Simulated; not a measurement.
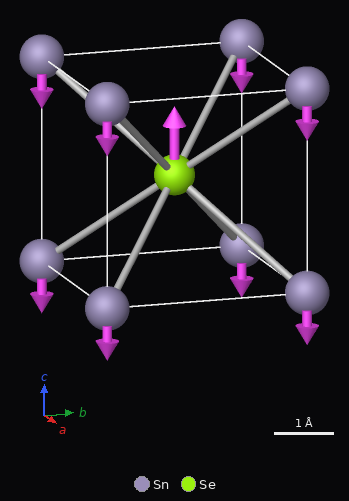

One vibrational mode of crystalline SnSe (a generated structure) at a fixed volume at the zone centre. The pink arrows are the displacements of the atoms (eigenvector over the root of the mass), of arbitrary overall length and sign. A ball-and-stick model of the cell of the calculation, seen slightly off an axis.

These are results of an electronic-structure code, DFT LDA, scalar-relativistic, plane waves, PAW, not measurements. Settings: plane-wave cutoff 420 eV; k-point mesh 12 × 12 × 12; occupations fermi dirac; smearing width 0.15 eV; no spin polarisation.

The frequencies depend somewhat on the k-mesh and the smearing.

Describe the mode and give its frequency.

This is the T₁u mode (triply degenerate; one member of the set is drawn) at 2.10i THz, the only optical level, infrared-active by symmetry. The Se sublattice moves against the Sn sublattice, along c; the kinetic energy is shared as Se 60 %, Sn 40 %. In this calculation the crystal has no gap, so free carriers would screen its infrared response. The frequency is imaginary, so the structure is unstable against this distortion. Freezing in the drawn pattern lowers the space group from Pm-3m to P4mm (No. 99).

Cost: the LDA phonon run behind this needed 99 s of wall time on one thread (processor not recorded). Command: `dft run input.yaml --threads 1 --pin off --max-ram 1228MiB --backend cpu --events-out ev --progress --plain --runs-dir out`. The program was a development build.
